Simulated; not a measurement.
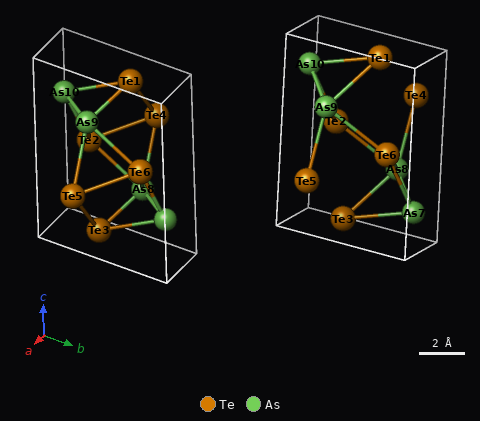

Two geometries of solid Te3As2 (built on the Eu3Ga2-15 type type), drawn at one scale. One is the start of a relaxation, the other its converged end. A ball-and-stick model of the cell of the calculation, seen slightly off an axis.

All numbers below come from an electronic-structure code, DFT, PBEsol, plane waves, PAW. Settings: plane-wave cutoff 420 eV; k-point mesh 4 × 4 × 4; occupations fermi dirac; smearing width 0.03 eV; no spin polarisation; cell and atoms relaxed; force threshold 0.01 eV/Å; at most 120 steps.

### Which of the two is the end point?

The left one is the relaxed one. The largest moves relative to the cell, 0.54 Å, are those of As7, As8, As9 and As10. As8 goes along [1 −3 −2]. By element the largest moves are As 0.54 Å, Te 0.42 Å. The drawn cell changes as follows: a = b 6.113 → 6.291 Å (+2.9 %), c 8.633 → 8.213 Å (−4.9 %), α 102.8° → 113.5°, β 102.8° → 113.5°, γ 88.6° → 83.8°; the volume changes by −11.0 %. Among the contacts that change: Te4–As10 3.545 → 4.268 Å, Te1–As8 3.438 → 2.795 Å, Te1–As9 3.325 → 2.747 Å, Te1–Te4 3.781 → 3.216 Å. The space group stays C2/c (No. 15). Over 13 accepted moves (17 points after the start) the energy falls by 3.940 eV per cell of the calculation. The largest force component goes from 0.3 to 0.0038 eV/Å. The pressure goes from −8.55 to 0.00 GPa. The line search rejected the trial steps at points 10, 12 of the run, counted from 0. At 2 points the geometry stayed and the basis and grid were re-selected for the new cell (energy shift of 0.2 meV per cell of the calculation at most each time). Cost: 2.7 min on 4 threads of Arm Neoverse V1, on a shared host, peak memory 1.2 GiB.
